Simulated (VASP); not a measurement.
This input was run:

INCAR:
```
SYSTEM = Sb2Se3
ALGO = Normal
EDIFF = 1E-6
ENCUT = 520
GGA = PE
ISIF = 2
ISMEAR = 0
KPAR = 4
LASPH = .True.
LCHARG = .False.
LREAL = .False.
LWAVE = .False.
NBANDS = 39
NELM = 60
PREC = Accurate
SIGMA = 0.1
```

KPOINTS:
```
k-points
0
Gamma
  4 8 4
  0 0 0
```

POSCAR:
```
Sb2Se3
1.0
    7.4636740000      0.0000000000      0.0000000000
    0.0000000000      4.0626600000      0.0000000000
   -0.2575660000      0.0000000000     10.2557960000
Sb Se
4 6
Direct
    0.2446270000      0.7500000000      0.4808570000
    0.0848400000      0.2500000000      0.1507160000
    0.7553730000      0.2500000000      0.5191430000
    0.9151600000      0.7500000000      0.8492840000
    0.9325090000      0.7500000000      0.3352370000
    0.4014450000      0.2500000000      0.3362840000
    0.2334220000      0.7500000000      0.9996540000
    0.0674910000      0.2500000000      0.6647630000
    0.5985550000      0.7500000000      0.6637160000
    0.7665780000      0.2500000000      0.0003460000
```

KPOINTS_OPT:
```
path GYHCEM1AXH1,MDZ,YD
15
line-mode
reciprocal
 0.0000000000  0.0000000000  0.0000000000  G
 0.0000000000  0.0000000000  0.5000000000  Y

 0.0000000000  0.0000000000  0.5000000000  Y
-0.4911769131  0.0000000000  0.5169501606  H

-0.4911769131  0.0000000000  0.5169501606  H
-0.5000000000  0.0000000000  0.5000000000  C

-0.5000000000  0.0000000000  0.5000000000  C
-0.5000000000  0.5000000000  0.5000000000  E

-0.5000000000  0.5000000000  0.5000000000  E
-0.5088230869  0.5000000000  0.4830498394  M1

-0.5088230869  0.5000000000  0.4830498394  M1
-0.5000000000  0.5000000000  0.0000000000  A

-0.5000000000  0.5000000000  0.0000000000  A
-0.5000000000  0.0000000000  0.0000000000  X

-0.5000000000  0.0000000000  0.0000000000  X
-0.5088230869  0.0000000000  0.4830498394  H1

-0.4911769131  0.5000000000  0.5169501606  M
 0.0000000000  0.5000000000  0.5000000000  D

 0.0000000000  0.5000000000  0.5000000000  D
 0.0000000000  0.5000000000  0.0000000000  Z

 0.0000000000  0.0000000000  0.5000000000  Y
 0.0000000000  0.5000000000  0.5000000000  D
```

System: Sb2Se3, space group P2_1/m, 10 atoms in the cell.

Computed with VASP 6.6.1: PBE, VASP PAW PBE potentials, release 64 (Sb, Se), no spin polarisation, no spin-orbit coupling, 4×8×4 k mesh, 520 eV cutoff, Gaussian smearing of 0.1 eV.

Predict the main features of the band structure and density of states. The path is Γ–Y–H–C–E–M1–A–X–H1|M–D–Z|Y–D.

A semiconductor. The gap along this path is 0.54 eV and indirect, from the valence-band top between Γ and Y to the conduction-band bottom between Y and H; the smallest direct gap is 0.67 eV, between Γ and Y. At Y the lowest conduction band lies only 0.01 eV higher. The top valence band spans 0.7 eV and the lowest conduction band 1.5 eV. The direct gaps are 0.86 eV at Γ, 1.19 eV at X and 1.97 eV at E.

Spin-orbit coupling is left out, which matters for Sb and Se. LDA, GGA and most meta-GGA functionals understate gaps. The cell was built by a generator and needn't be a form met in nature. In reduced coordinates of the cell that was run, Y is (0, 0, 0.5), H is (−0.491, 0, 0.517), C is (−0.5, 0, 0.5), E is (−0.5, 0.5, 0.5), M1 is (−0.509, 0.5, 0.483), A is (−0.5, 0.5, 0), X is (−0.5, 0, 0), H1 is (−0.509, 0, 0.483), M is (−0.491, 0.5, 0.517), D is (0, 0.5, 0.5) and Z is (0, 0.5, 0).

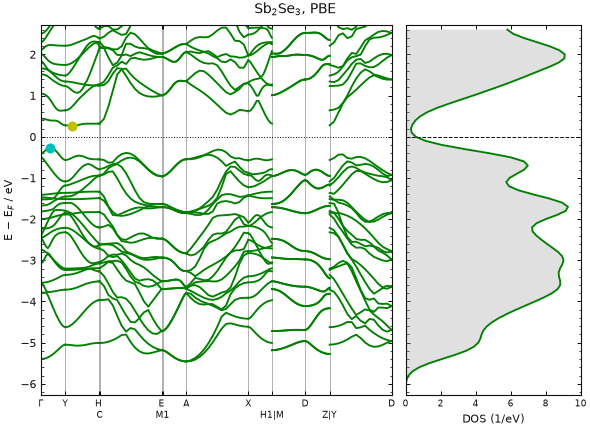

Band structure and density of states. Energies are counted from the Fermi level. The DOS curve is built from the levels of the k mesh with Gaussians 0.55 eV wide, which also blur the band edges; ripples of that width can come from the mesh.

The PBE band structure behind this (10 atoms in its input) took 8 min on 4 MPI ranks of Intel Xeon Platinum 8488C (Sapphire Rapids). The command was `mpirun -np 4 vasp_std > vasp.out`. The host was shared with other jobs.
